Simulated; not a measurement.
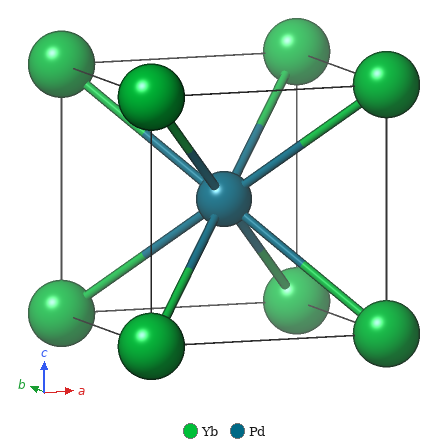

System: YbPd, space group Pm-3m (No. 221) (cell built by us, not taken from a database). The picture shows the conventional cell.

Input file:
```
crystal:
  lattice:
    - [3.4271250444, 0.0, 0.0]
    - [0.0, 3.4271250444, 0.0]
    - [0.0, 0.0, 3.4271250444]
  atoms:
    - { symbol: Yb, position: [0.0, 0.0, 0.0] }
    - { symbol: Pd, position: [0.5, 0.5, 0.5] }
basis:
  ecutwfc: 420
  ecutrho_ratio: 4
kpoints:
  mp_grid: { grid: [10, 10, 10] }
hamiltonian:
  xc: pbesol
scf:
  occupations: { method: methfessel_paxton, width: 0.2 }
output: {}
phonons:
  supercell: [2, 2, 2]
  qpath:
    path:
      - [[0.0, 0.0, 0.0], [0.0, 0.5, 0.0], [0.5, 0.5, 0.0], [0.0, 0.0, 0.0], [0.5, 0.5, 0.5], [0.0, 0.5, 0.0]]
      - [[0.5, 0.5, 0.5], [0.5, 0.5, 0.0]]
    npoints: 6
  electrical_resistivity: { mesh: [20, 20, 20], temperatures: [50, 100, 200, 300, 500] }
  superconductivity: { mesh: [20, 20, 20], eliashberg_equations: false }
```

Command:
```bash
dft run input.yaml --threads 8 --pin off --max-ram 15360MiB --backend cpu --events-out ev --progress --plain --runs-dir out
```

Computed with an electronic-structure code: plane-wave density functional theory, PAW datasets, Methfessel-Paxton smearing 0.2 eV: resistivity and Hall coefficient from the Boltzmann equation with scattering by harmonic phonons alone, displaced supercell. Level: PBEsol, no spin polarisation.

PAW set soft_2; wave cutoff 420 eV; k mesh 10×10×10; supercell (2, 2, 2); fine mesh 20×20×20.

The resistivity zz equals the resistivity xx.

Predict the resistivity xx and Hall coefficient against temperature. The temperature takes the values 50, 100, 200, 300, 500 K.

The resistivity xx rises from 4.3 μΩ·cm at temperature 50 K to 20.0 μΩ·cm at 500 K. The Hall coefficient rises from −743 ×10⁻¹¹ m³/C at temperature 50 K to −129 ×10⁻¹¹ m³/C at 500 K. The transport lambda xx is 0.098. The transport lambda zz is 0.098.

| temperature (K) | resistivity xx (μΩ·cm) | Hall coefficient (×10⁻¹¹ m³/C) |
| --- | --- | --- |
| 50 | 4.3 | −743 |
| 100 | 8.3 | −456 |
| 200 | 12.7 | −281 |
| 300 | 15.6 | −206 |
| 500 | 20.0 | −129 |

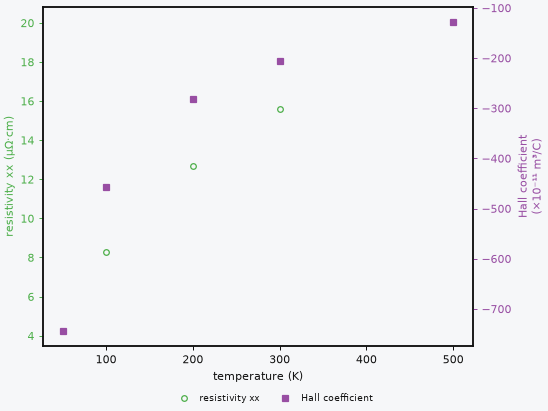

Caveats: 4f levels without a Hubbard U lie too near the Fermi level; no spin-orbit coupling, which matters for these elements; not converged in the fine mesh; small supercell, couplings not converged in it.

Timing: the PBEsol phonon run behind this took 5.6 min of wall time on 8 threads of Arm Neoverse V2, with a peak memory of 8.6 GiB. The host was shared, so the time is rough. The program was a development build.
